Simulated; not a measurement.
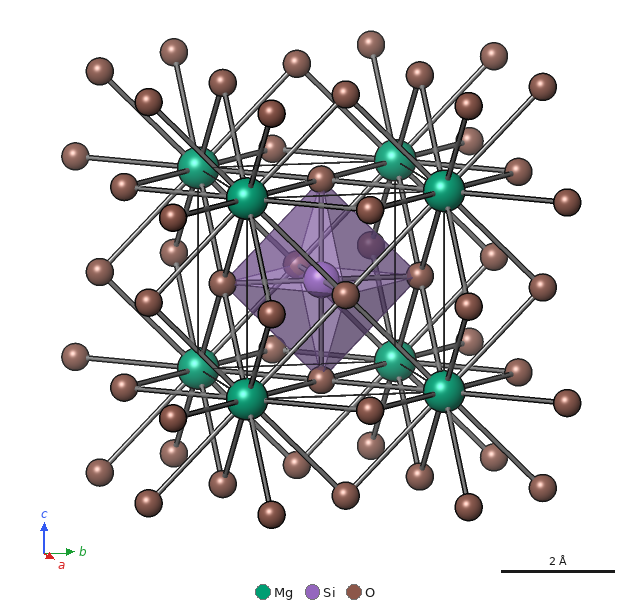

The image is a polyhedral drawing of a crystal, viewed slightly off an axis. The conventional unit cell is outlined; an atom on or near a face, edge or corner is repeated at each equivalent position. A few atoms beyond the faces are included.

MgSiO$_{3}$, cubic perovskite, space group Pm-3m (No. 221), a = 3.601 Å, b = 3.601 Å, c = 3.601 Å, α = 90.00°, β = 90.00°, γ = 90.00°. The model was built from a structure type filled with these elements by a generator (whether the compound takes this form wasn't checked). The cell was then strained or its atoms displaced on purpose. It went into a calculation with the program.

This one geometry was computed with an electronic-structure code (DFT, plane waves, PAW) at three levels of theory: HSE06, PBE and r2SCAN. It was relaxed with r2SCAN and then strained.

Question: Which level gives the highest pressure at this volume, and what does that say about its equilibrium volume?

Answer: Highest: PBE (-12.0 GPa), which points to the largest equilibrium volume. Lowest, with the smallest volume: HSE06 (-20.0 GPa). Levels within 0.5 GPa of each other can't be told apart.

Question: How does the band gap change with the level of theory?

Answer: PBE: a gap of 2.37 eV, indirect; r2SCAN: a gap of 3.22 eV, indirect; HSE06: a gap of 4.01 eV, indirect.

Question: Collect the results in a table.

Answer:
| level | cutoff (eV) | k-mesh of the run's cell | gap (eV) | pressure (GPa) |
| --- | --- | --- | --- | --- |
| HSE06 | 420 | 4×4×4 | 4.01 | -20.0 |
| PBE | 420 | 8×8×8 | 2.37 | -12.0 |
| r2SCAN | 500 | 8×8×8 | 3.22 | -18.8 |

Gaps are taken on the k-mesh, the band path or extra points of each run.

Wall-clock times with 5 atoms in the input: PBE single point, 1.7 s; r2SCAN single point, 4.1 s; HSE06 single point, 18 s. They ran on 2 threads (processor not recorded). Launch command: `dft run input.yaml --threads 2 --pin off --max-ram 2211MiB --backend cpu --events-out ev --progress --plain --runs-dir out`. Each time covers all that its run computed. The program was a development build.
